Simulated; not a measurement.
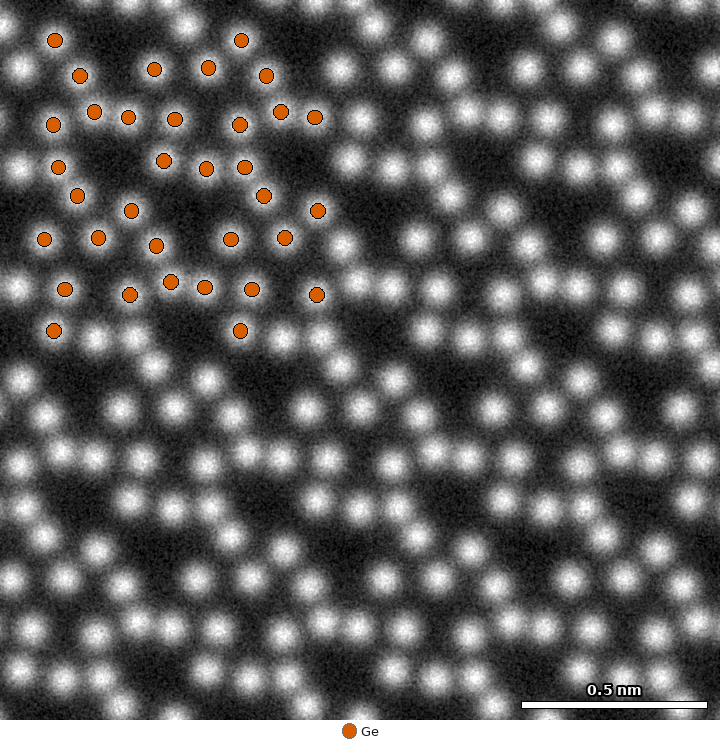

HAADF-like image of Ge (P4_32_12, No. 96) along [111]. Simulation: incoherent imaging, intensity Z^1.7 per atom, probe width 0.61 Å, thin sample. The probe carries 25 % of its weight in a tail 2.5 times as wide. The display is stretched by a gamma of 0.65; percentages refer to the linear signal. Shot noise was added. Atomic positions: the input geometry of an electronic-structure calculation (not necessarily at equilibrium).

Coloured dots in one corner mark the columns of the model.

Q: What can be read from this image?

A: The columns repeat on a centred rectangular net of 5.53 × 8.56 Å (plane group cm). All columns are alike (Ge). The shortest distance between visible columns is 0.94 Å in projection. Along the beam the structure repeats every 11.22 Å (by the cell; the image doesn't show it).

The run behind this (12 atoms in its input) took 8.3 s of wall time on 4 threads of Arm Neoverse V2, with a peak memory of 0.89 GiB. The host was shared with other jobs. The program was a development build.
